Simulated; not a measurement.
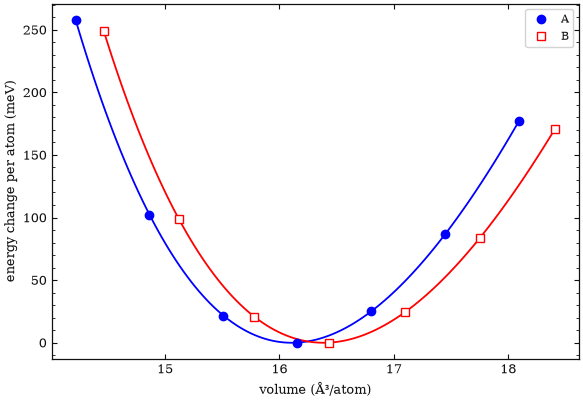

The figure compares two calculations of the energy against volume, each curve from its own zero. The first is for Ir, space group Pm-3m (No. 221).

The cell holds 1 atom.

How it was computed, with an electronic-structure code: plane-wave DFT, scalar-relativistic PAW made under PBE with cores redone for the functional, no dispersion; the given relaxed cell is scaled uniformly, energy at zero smearing counts from the unscaled cell, pressure at the given Fermi-Dirac smearing is positive in compression. Level: PBEsol, no spin polarisation.

wave cutoff 420 eV; smearing width 0.1 eV; k mesh 14×14×14.

In the second, the level changes from PBEsol to LDA, each curve being scaled from that level's own relaxed cell.

Question: Which of A and B is the second calculation, and what did the change do?

Answer: A. The equilibrium volume falls from 16.39 to 16.11 Å³/atom (−1.7 %) and the bulk modulus rises from 276 to 292 GPa (+5.8 %).

V0 and the bulk modulus come from third-order Birch–Murnaghan fits.

Run times: 14 timed runs behind this took 0.66 to 1.4 s of wall time each (median 0.94 s), on 2 threads of Arm Neoverse V2 (where recorded). Some hosts were shared with other jobs. The program was a development build.
